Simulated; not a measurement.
# Single-point calculation of TiBr$_{2}$ (part 3 of 3)

TiBr$_{2}$ (3 atoms in the cell); DFT PBE+U, scalar-relativistic, plane waves, PAW, Ueff = 2 eV on Ti atom 1 d, spin-polarised; cutoff 420 eV, 5×5×5 k-mesh, Gaussian smearing of 0.05 eV, collinear spins. The structure was built on a prototype by a generator; it need not be a known phase. It belongs to a series of runs on one base structure; here: random orbitals: harmonics, high filling.

### What the program printed, continued
```
  k-point 38 ↓: bands = ["-51.2863", "-27.9057", "-27.7150", "-27.1108", "-10.7081", "-10.5389", "0.3992", "0.7265", "1.4239", "1.6249", "1.8149", "1.9471", "6.9041", "7.5626", "7.8622", "7.9492", "8.1815", "9.3313"]
Occupation matrices written to [file]
--- Löwdin populations: 3 sites ---
  site symbol       q [e]    m [muB]
     0     Ti     11.1156     2.0243
     1     Br      7.3864    -0.0238
     2     Br      7.3864    -0.0238
  spilling = 0.004292 (of n_electrons = 26.000000)
--- Occupation matrices: 1 shell (run DFT+U table (all-electron-ortho-atomic); ε = 4.60e-3) ---
  Ti0 d_3D: site group D3d (-3m)
  Ti0 d_3D up     Tr n = 2.2868  λ = 0.040 0.133 0.137 0.987 0.990  [xy 0.63 (T2g 1.00) Eg(1.00) | 2× yz 0.40 (Eg 0.97) Eg(0.99) | 2× z2 0.49 (T2g 0.97) Eg(0.51)]
  Ti0 d_3D dn     Tr n = 0.2998  λ = 0.024 0.025 0.030 0.109 0.113  [3× z2 0.33 (T2g 1.00) Eg(0.67) | 2× yz 0.30 (Eg 0.99) Eg(1.00)]
  specified occupation → Ti0 d_3D up: matrix, ‖Δ‖_F = 1.1652, Tr Δ = -0.2868, displaced = 0.8921, d_λ = 0.1658; orbital distance = 1.2810
  specified occupation → Ti0 d_3D dn: matrix, ‖Δ‖_F = 0.1289, Tr Δ = -0.1998, displaced = 0.0999, d_λ = 0.1289; orbital distance = 0.0000
  Tr n, λ and their labels are of the run-group-symmetrised matrices; stabiliser: 4 of 24 elements of G0×{1,Θ} (closed), max defect 5.4e-16 at τ = 9.8e-4
```

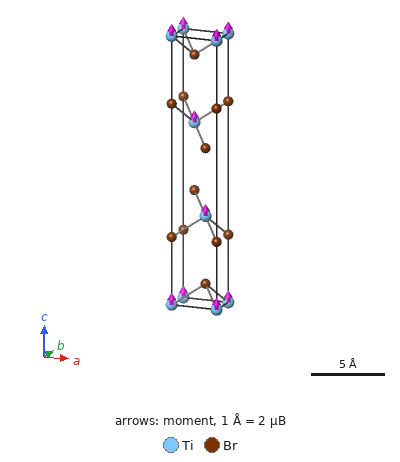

**Figure 1.** Magnetic moments of the sites as pink arrows (ball-and-stick view of the cell 3 times as large as that of the calculation, set on its symmetry axes, seen slightly off an axis); small moments hardly show. The run is collinear, so the axis drawn is arbitrary. Site moments: Ti1 (1.70 μB). They are counted near the atoms and needn't add up to the moment of the cell. Atoms are counted from 1 in the order of the input.

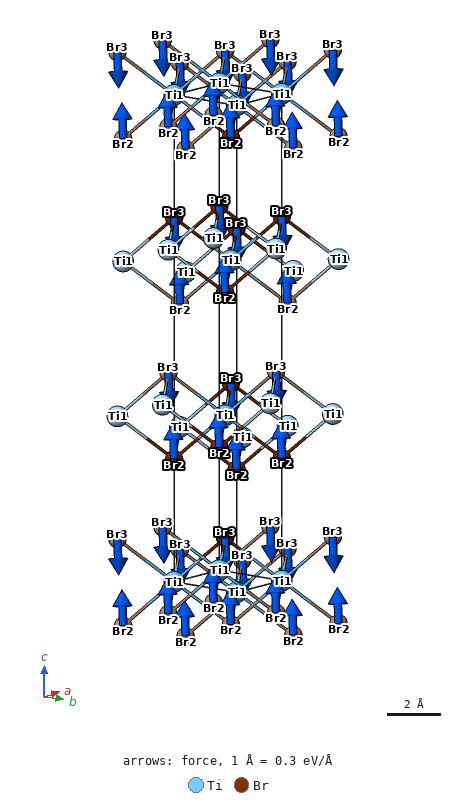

**Figure 2.** Forces on the atoms as blue arrows (ball-and-stick view of the cell 3 times as large as that of the calculation, set on its symmetry axes, seen at an oblique angle; neighbours outside the cell are drawn fainter; atoms are numbered from 1 in the order of the input). The largest act on Br2, Br3 (0.43 eV/Å). The geometry is not a stationary point of this energy.

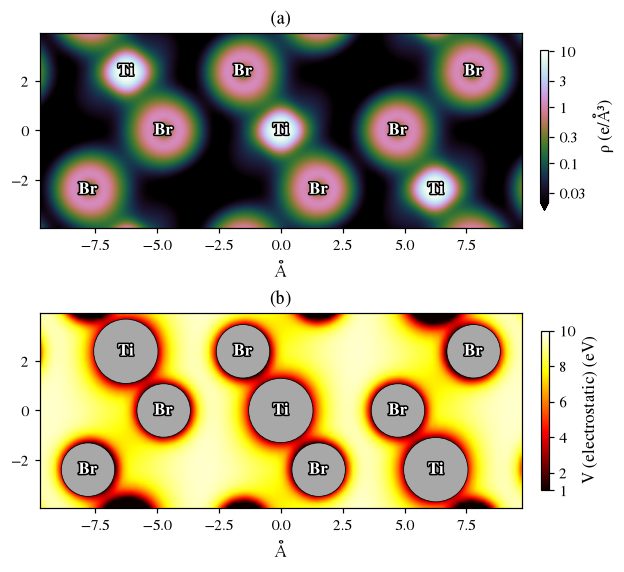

**Figure 3.** (a) valence electron density; (b) electrostatic potential (local pseudopotential plus Hartree) felt by an electron on the (110) plane of the conventional cell. Grey discs, where drawn, cover atomic cores. Atoms in the plane: Ti and Br. Ti–Br (2.84 Å): ρ is about 0.23 e/Å³ halfway, with its minimum of 0.18 e/Å³ about 1.2 Å from Ti. Away from the nuclei the density in this plane falls to 0.003 e/Å³ at its lowest. Outside the cores the potential energy rises away from the atoms and is highest about 2.8 Å from the nearest atoms; outside the discs it spans about 8 eV, and its zero is arbitrary. The fields are those of the smooth PAW valence density.

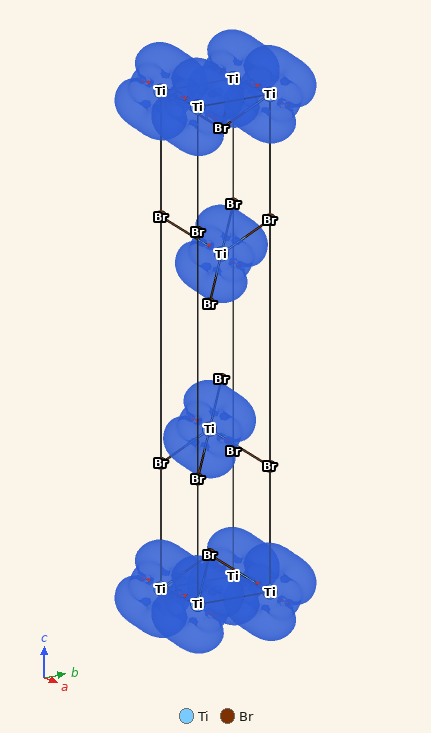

**Figure 4.** Isosurfaces of the spin density at +0.015 (blue) and −0.015 e/Å³ (red), seen slightly off an axis. Sticks mark near contacts. The outline is the cell set on symmetry axes. The cell of the calculation (3 atoms) carries 2.0 μB net.

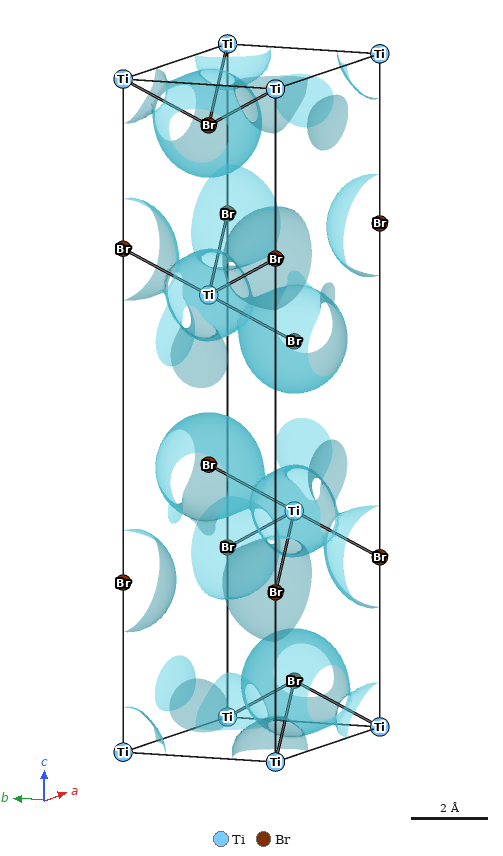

**Figure 5.** Isosurface of the valence electron density at 0.15 e/Å³ (cyan), seen at an oblique angle. Sticks mark near contacts. The outline is the cell set on symmetry axes. At this value the density is joined into sheets; it holds about 85 % of the electrons treated as valence (semicore included). On the grid the lowest density along these lines, outside the cores, is 0.18 e/Å³ (Ti–Br, 2.84 Å).

This output came from the following input.

### Input file
```yaml
crystal:
  lattice:
    - [2.07167292, 1.19608092, 6.26344749]
    - [-2.07167292, 1.19608092, 6.26344749]
    - [0.0, -2.39216184, 6.26344749]
  atoms:
    - { symbol: Ti, position: [0.0, 0.0, 0.0], spin: 2.0 }
    - { symbol: Br, position: [0.252, 0.252, 0.252] }
    - { symbol: Br, position: [0.748, 0.748, 0.748] }
basis:
  ecutwfc: 420
  ecutrho_ratio: 4
kpoints:
  mp_grid: { grid: [5, 5, 5] }
hamiltonian:
  xc: pbe
  hubbard:
    sites:
      - { site: 0, l: d, u_eff: 2.0, starting_ns: [{ spin: up, occupation_matrix: s0up }, { spin: down, occupation_matrix: s0down }] }
    occupation_matrices:
      s0up:
        matrix:
          - [0.97, 0.0, 0.0, 0.0, 0.0]
          - [0.0, 0.02, 0.0, 0.0, 0.0]
          - [0.0, 0.0, 0.97, 0.0, 0.0]
          - [0.0, 0.0, 0.0, 0.02, 0.0]
          - [0.0, 0.0, 0.0, 0.0, 0.02]
      s0down:
        matrix:
          - [0.02, 0.0, 0.0, 0.0, 0.0]
          - [0.0, 0.02, 0.0, 0.0, 0.0]
          - [0.0, 0.0, 0.02, 0.0, 0.0]
          - [0.0, 0.0, 0.0, 0.02, 0.0]
          - [0.0, 0.0, 0.0, 0.0, 0.02]
    ns_hold: { iters: 12 }
scf:
  occupations: { method: gaussian, width: 0.05 }
  lower_state_search: "off"
  max_iter: 150
output:
  forces: true
  stress: true
  eigenvalues: true
  populations: true
  hubbard: { sites: [{ site: 0, l: d }] }
  write_density: true
  write_potential: true
  elf: true
  volumetric_format: npy
magnetization:
  spin_polarized: true
```

Command:
```bash
dft run input.yaml --threads 2 --pin off --max-ram 3072MiB --backend cpu --events-out ev --progress --plain --runs-dir out
```

### Summary

- outcome: converged
- space group (tolerance 0.01 Å): R-3m (166)
- electrons treated: 26
- free energy: −8068.1679 eV
- Fermi energy: 5.165 eV
- gap on the k-point mesh: 1.83 eV
- net moment of the cell: 2.00 μB
- integrated absolute moment: 2.10 μB
- pressure: −2.54 GPa
- largest force (length of the vector): 0.426 eV/Å
- hardware: 2 threads of Intel Xeon @ 2.50GHz (Skylake/Cascade Lake), 16 GiB of memory available, shared host
- wall time: 18 s (CPU time 34 s)
- peak memory: 0.51 GiB

### Remarks

Warnings of the run: the typed occupations were not kept; the occupation matrices lower the symmetry.
